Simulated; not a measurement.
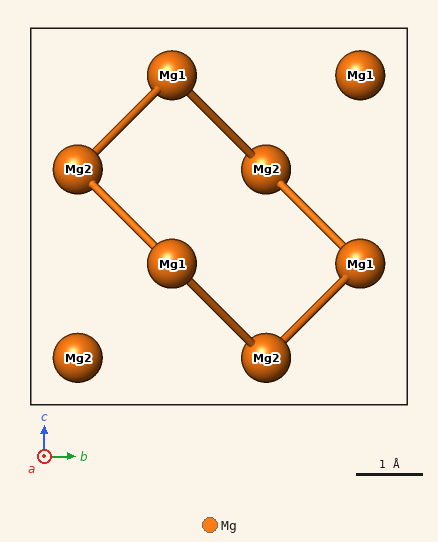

The structure (ball-and-stick view of the cell 4 times as large as that of the calculation, set on its symmetry axes, along the a axis; atoms are numbered from 1 in the order of the input). An atom can appear more than once, as a periodic image. Near neighbours in the periodic cell (some may lie outside the picture): Mg has 4 Mg at 2.51 Å.

Mg: band-structure calculation

- system: Mg (Fd-3m, 2 atoms in the cell)
- method: DFT, PBE, PAW with the program's default frozen-core files, scalar-relativistic, no spin polarisation

Its volume is 0.60 times that of the source entry. It belongs to a series of runs on one base structure; here: volume scaled by 0.6, PAW files. Figures and captions count atoms from 1; the log counts them from 0 in places.

## Input file
```yaml
crystal:
  lattice:
    - [0.0, 2.8959328265, 2.8959328265]
    - [2.8959328265, 0.0, 2.8959328265]
    - [2.8959328265, 2.8959328265, 0.0]
  atoms:
    - { symbol: Mg, position: [-0.125, -0.125, -0.125] }
    - { symbol: Mg, position: [0.125, 0.125, 0.125] }
kpoints:
  mp_grid: { grid: [12, 12, 12] }
  band_path:
    path:
      - [0.0, 0.0, 0.0]
      - [0.5, 0.0, 0.5]
      - [0.625, 0.25, 0.625]
      - [0.375, 0.375, 0.75]
      - [0.0, 0.0, 0.0]
      - [0.5, 0.5, 0.5]
      - [0.5, 0.25, 0.75]
      - [0.5, 0.0, 0.5]
    npoints: 8
scf:
  occupations: { method: fermi_dirac, width: 0.1 }
hamiltonian:
  xc: pbe
  pseudopotentials: { kind: paw }
output:
  forces: true
  stress: true
  eigenvalues: true
  populations: true
  dos: { projected: true, de: 0.2, e_range: [-14, 8] }
```

Machine: 1 thread of Arm Neoverse V1, 112 GiB of memory available, shared host.

Command:
```bash
dft run input.yaml --threads 1 --pin off --max-ram 2048MiB --backend cpu --events-out ev --progress --plain --runs-dir out
```

## Output
```
Engine: dft, aarch64-unknown-linux-gnu
Pseudopotentials: kind: paw
Pseudopotential: Mg, paw, valence charge 10, recommended cutoff 420 eV (normal), Mg.paw
Functional definition: PBE
  parameter kappa = 0.804
  parameter beta = 0.06672455060314922
  exchange = pbe_x(kappa = kappa, mu = beta*pi^2/3)
  correlation = pbe_c(beta = beta)
Crystal: 2 atoms, lattice volume = 48.573 Å³
Basis set: ecut = 420 eV, 941 PW (Γ), exchange–correlation on 60×60×60 points (8 copies of the dense FFT grid, shifted against one another)
Bands: 14, of which v1, the nominal top of the filled ones, is band 10 counted from 1 (9 counted from 0)
Symmetry: 48 space group operations
Space group: Fd-3m (ITA 227), of the structure as read, at distance tolerance 3.6e-5 Å
k-points: 72 of 1728
Non-local potential: Mg, projectors of the file, l = 0: 3, l = 1: 2, l = 2: 1
PAW form: soft (Blöchl's): semilocal exchange-correlation on the pseudo side does not see the compensation charge
PAW one-centre angular grid: Mg, 110 points (default); XC on 64 Gauss nodes
Initial density: superposition of atomic densities (neutral atoms: chi_scale 0, normalization atom), corrected by the library's trained network
Initial wavefunctions: pseudopotential atomic-orbital guess
Functional: x = pbe(κ = 0.804, μ = 0.2195149727645171), c = pbe(β = 0.06672455060314922)
SCF iter   1: F=—  HF=-3845.090029 eV  |F-HF|=—  |Δ(HF+E_count)|=         —  Δρ=9.94e-4  dr2=3.29e-4  ethr=1.77e-3  ⟨swp⟩=5.1  Hψ=5282  notcnv=0
preconditioner: auto → Kerker (q_TF=auto, 2.353 Å⁻¹)  [metal: Δε(μ)=0.125 eV  Ē_g=6.286 eV  σ=0.100 eV  W_gap=0.30  n_scr=14 (ndim 8)  ℏωp=10.7 eV  f_vac=0.000  D(μ)=1.07/eV (n_scr^D=8)]
SCF iter   2: F=—  HF=-3845.089637 eV  |F-HF|=—  |Δ(HF+E_count)|=   3.92e-4  Δρ=4.64e-4  dr2=7.14e-5  ethr=1.65e-6  ⟨swp⟩=2.1  Hψ=2276  notcnv=0
SCF iter   3: F=—  HF=-3845.089643 eV  |F-HF|=—  |Δ(HF+E_count)|=   5.94e-6  Δρ=2.67e-4  dr2=2.74e-5  ethr=3.57e-7  ⟨swp⟩=1.0  Hψ=1003  notcnv=0
SCF iter   4: F=—  HF=-3845.089655 eV  |F-HF|=—  |Δ(HF+E_count)|=   1.19e-5  Δρ=4.94e-5  dr2=1.69e-6  ethr=1.37e-7  ⟨swp⟩=2.0  Hψ=1142  notcnv=0
iter 5 did not close the SCF: its close was put off for the readings that it lacked (scf_convergence_deferred on its scf_iter line)
SCF iter   5: F=-3845.089654 eV  HF=-3845.089654 eV  |F-HF|=1.45e-7  |Δ(HF+E_count)|=   3.88e-7  Δρ=1.48e-5  dr2=9.57e-8  ethr=8.43e-9  ⟨swp⟩=2.0  Hψ=1594  notcnv=0
SCF iter   6: F=-3845.089654 eV  HF=-3845.089654 eV  |F-HF|=1.55e-8  |Δ(HF+E_count)|=   8.21e-8  Δρ=6.31e-6  dr2=7.44e-9  ethr=4.78e-10  ⟨swp⟩=2.8  Hψ=3693  notcnv=0
SCF 1 converged in 6 iterations: F = -3845.089654 eV  dr2 = 7.44e-9
  greatest PAW one-centre occupation: 1.000 electrons in one spin orbital (limit 2), on the Mg atom at site 1 (counted from 0), in its partial waves of l = 0
```

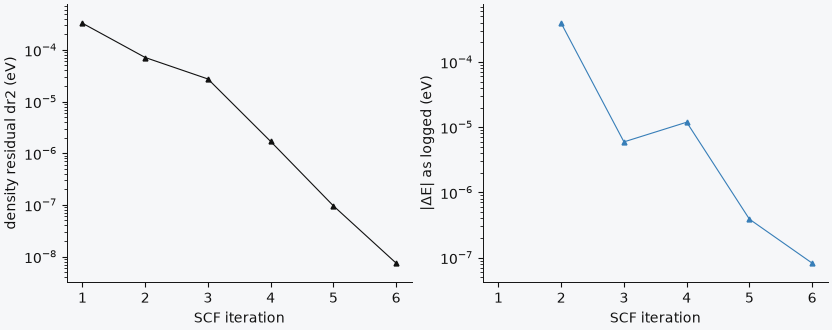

Convergence of the self-consistent field: density residual dr2 and size of the energy change against the SCF iteration. The residual falls at every step.

```
NSCF: frozen V_eff on 57 k-points
SCF converged after 6 iterations
Free energy (F): -3845.089654 eV
Harris-Foulkes:  -3845.089654 eV  (|F-HF|=1.55e-8)
Internal energy: -3845.054932 eV  (E = F + TS)
E sigma→0 (E₀):  -3845.072293 eV
Entropy (-TS):   -0.034722 eV (-17.361 meV/atom)
Fermi energy:    4.992686 eV
--- Per-component energies (eV) ---
  E_band       = -731.168649
  E_kinetic    = 151.252583
  E_local      = -3470.718529  (includes V_loc(G=0)·N_el)
  E_nonlocal   = 193.514146
  E_hartree    = 1261.599455
  E_xc         = -57.272335
  E_vxc        = -73.956602  (∫ρ·V_xc dr)
  E_paw        = -584.172973  (= ΣΔE_a)
  E_vpaw       = -54.464844  (= ΣTr[D̂ρ^β])
  E_aug_tail   = -0.000005  (compensation charges beyond the density's cutoff)
  E_ewald      = -1339.257275
  E_smearing   = -0.034722  (= −TS)
  E_closure    = -0.000000  (closes the sum)
  Σ components = -3845.089654   (vs F -3845.089654, Δ=0.00e0)
--- Forces (eV/Å), atoms counted from 1 ---
  atom   1  Mg    -0.00000000    -0.00000000     0.00000000
  atom   2  Mg     0.00000000     0.00000000    -0.00000000
  max |Σ_I F_I| component: 1.39e-17 eV/Å
--- Stress (GPa, compression-positive) ---
       14.811929       0.000000       0.000000
        0.000000      14.811929      -0.000000
        0.000000       0.000000      14.811929
  P = ⅓ Tr σ = 14.8119 GPa (148.119 kbar)
--- Band table (eV; the first three rows and the last of 72) ---
  k-point 0: bands = ["-71.2435", "-71.1964", "-38.0299", "-38.0299", "-38.0299", "-37.9275", "-37.9275", "-37.9275", "-1.6389", "9.6557", "9.6557", "9.6557", "10.5582", "10.5582"]
  k-point 1: bands = ["-71.2429", "-71.1970", "-38.0307", "-38.0307", "-38.0297", "-37.9279", "-37.9267", "-37.9267", "-1.5466", "8.6262", "9.4005", "9.4005", "10.9151", "10.9151"]
  k-point 2: bands = ["-71.2411", "-71.1987", "-38.0328", "-38.0328", "-38.0292", "-37.9289", "-37.9247", "-37.9247", "-1.2707", "7.1017", "9.0429", "9.0429", "11.2385", "11.3843"]
  k-point 71: bands = ["-71.2199", "-71.2199", "-38.0520", "-38.0520", "-37.9797", "-37.9797", "-37.9068", "-37.9068", "3.2469", "3.2469", "4.3570", "4.3570", "11.5508", "11.5508"]
--- Löwdin populations: 2 sites ---
  site symbol       q [e]
     0     Mg      9.5612
     1     Mg      9.5612
  spilling = 0.043883 (of n_electrons = 20.000000)
```

## File populations.tsv
```
# site	symbol	l	j	q
# orbitals = lowdin
# n_electrons = 20.000000
# spilling = 0.043883
0	Mg	0_2S	-	1.997487
0	Mg	0_3S	-	1.563867
0	Mg	1_2P	-	5.999818
1	Mg	0_2S	-	1.997487
1	Mg	0_3S	-	1.563867
1	Mg	1_2P	-	5.999818
```

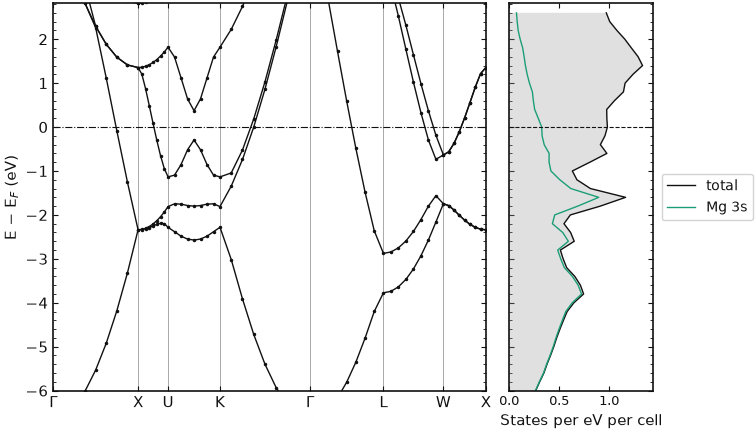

Band structure along Γ–X–U–K–Γ–L–W–X and density of states (projected on Löwdin-orthogonalised atomic shells), with energies from the Fermi level. Bands cross the Fermi level: a metal at this level of theory.

## Key numbers

- outcome: converged
- space group (tolerance 0.01 Å): Fd-3m (227)
- electrons treated: 20
- free energy: −3845.0897 eV
- Fermi energy: 4.993 eV
- pressure: 14.81 GPa
- electronic character: metal
- largest force (length of the vector): under 0.001 eV/Å
- wall time: 3.7 s
- peak memory: 0.32 GiB

## Notes

The cell is under a pressure of 14.8 GPa at this level, so it is not at its volume of zero pressure.
